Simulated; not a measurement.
System: BN (a slab or sheet, periodic in two directions).

Structure:
```xyz
2
Lattice="2.5088 0.0000 0.0000 -1.2544 2.1727 0.0000 0.0000 0.0000 28.0000" Properties=species:S:1:pos:R:3 pbc="T T T"
B     0.0000    1.4485   14.0000
N     1.2544    0.7242   14.0000
```

How it was computed, with an electronic-structure code: a free-standing sheet under strain in its plane, atoms relaxed at each strain, energy counts from the given unstrained cell, the sheet is isolated along c, plane waves with PAW datasets, Γ-centred k mesh. Level: PBE with D3(BJ), no spin polarisation.

- wave cutoff: 420 eV
- k mesh: 12×12×1
- occupations: Gaussian
- smearing width: 0.02 eV
- boundary: isolated
- strain kind: along x

Predict the energy change against strain. The strain takes the values −2, 0, 2, 5 %.

The energy rises on both sides of the starting structure, which is therefore the lowest of these points. The energy change is 20 meV/cell at strain −2 % and 113 meV/cell at 5 %; the lowest computed point is at strain 0 % (0 meV/cell).

| strain (%) | energy change (meV/cell) |
| --- | --- |
| −2 | 20 |
| 0 | 0 |
| 2 | 19 |
| 5 | 113 |

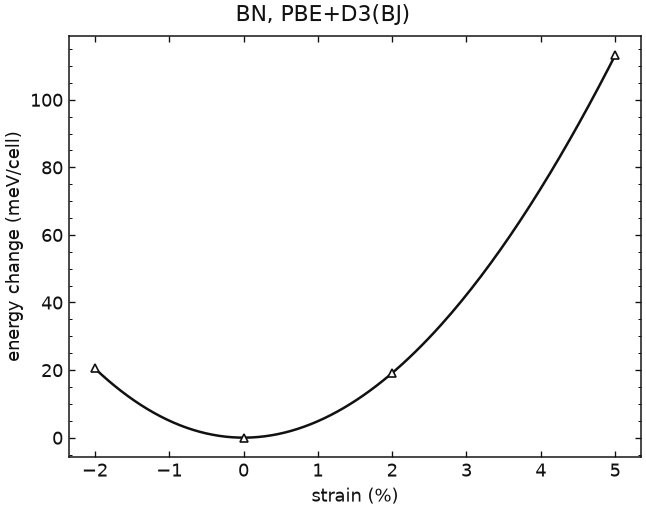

Limits of the calculation: structure snapped to symmetry.

Wall times with 2 atoms in the input: PBE+D3(BJ) relaxation (3 runs), 12 to 14 s each on one thread (processor not recorded); PBE+D3(BJ) cell relaxation, 32 s on one thread of Intel Xeon at 2.5 GHz (Skylake/Cascade Lake). The times give a sense of scale, and aren't a controlled comparison. Some hosts were shared, so the times are rough. The program was a development build.
